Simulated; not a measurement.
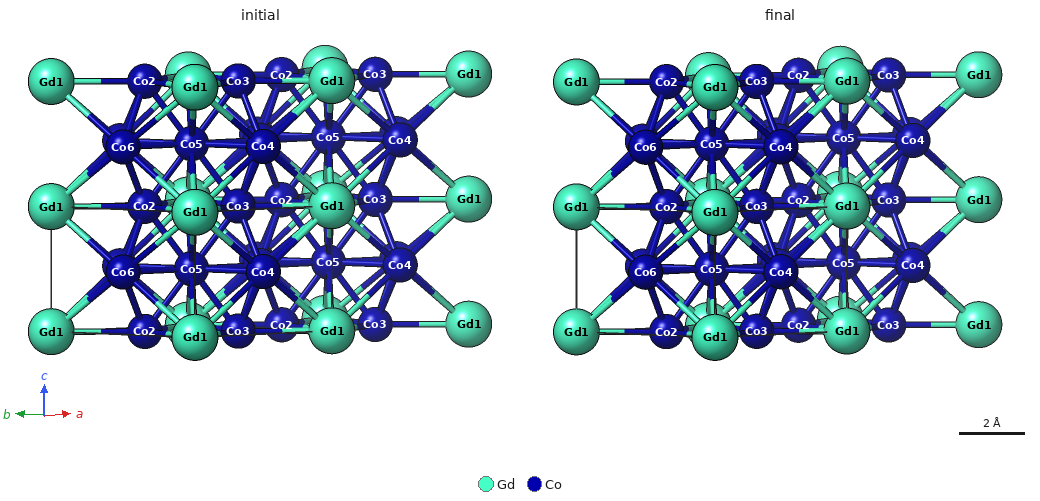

The structure of a crystal of GdCo5 (a generated structure, set up in P6/mmm) (coarse preliminary run) before (left) and after (right) a relaxation, at one scale.

A ball-and-stick model of the cell of the calculation, repeated 2 × 1 × 2 with one cell outlined, seen from a free direction.

Theory: DFT PBEsol, scalar-relativistic, plane waves, PAW.

Input
```yaml
crystal:
  lattice:
    - [5.03591513, 0.0, 0.0]
    - [-2.51795757, 4.36123044, 0.0]
    - [0.0, 0.0, 3.89736041]
  atoms:
    - { symbol: Gd, position: [0.0, 0.0, 0.0], spin: 7.44 }
    - { symbol: Co, position: [0.3333333333, 0.6666666667, 0.0], spin: 1.74 }
    - { symbol: Co, position: [0.6666666667, 0.3333333333, 0.0], spin: 1.74 }
    - { symbol: Co, position: [0.5, 0.0, 0.5], spin: 1.73 }
    - { symbol: Co, position: [0.5, 0.5, 0.5], spin: 1.73 }
    - { symbol: Co, position: [0.0, 0.5, 0.5], spin: 1.73 }
basis:
  ecutwfc: 420
kpoints:
  mp_grid: { grid: [6, 6, 6] }
hamiltonian:
  xc: pbesol
scf:
  occupations: { method: gaussian, width: 0.1 }
output:
  forces: true
  stress: true
  eigenvalues: true
  populations: true
  hubbard: { sites: [{ species: Gd, l: f }] }
magnetization:
  spin_polarized: true
relax:
  adjacent_minimum: "off"
  f_tol: 0.05
  max_steps: 80
  cell: { stress_tol: 0.5 }
```

Run as
```bash
dft run input.yaml --threads 8 --pin off --max-ram 14336MiB --backend cpu --events-out ev --progress --plain --runs-dir out
```

### What changed between the two?

The atoms keep their places relative to the cell (all moves are under 0.005 Å). Cell: a = b 5.036 → 4.855 Å (−3.6 %), c 3.897 → 3.894 Å (−0.1 %). Volume −7.1 %. Some distances before and after: Gd1–Co2 2.907 → 2.803 Å, Co4–Co5 2.518 → 2.427 Å, Gd1–Co4 3.184 → 3.112 Å, Co2–Co4 2.431 → 2.399 Å. The space group stays P6/mmm (No. 191). Over 3 accepted moves (4 points after the start) the energy falls by 0.231 eV per cell of the calculation. All forces vanish by symmetry, so only the cell relaxes. The pressure goes from −10.23 to −0.05 GPa. The SCF was repeated once at an unchanged geometry on a basis and grid sized afresh for the cell, which shifted the energy by 3.8 meV per cell of the calculation at most. The program noted that the starting moments weren't kept. The run took 13 s on 8 threads of AMD EPYC 9B45 (Zen 5), on a shared host, peak memory 0.97 GiB.
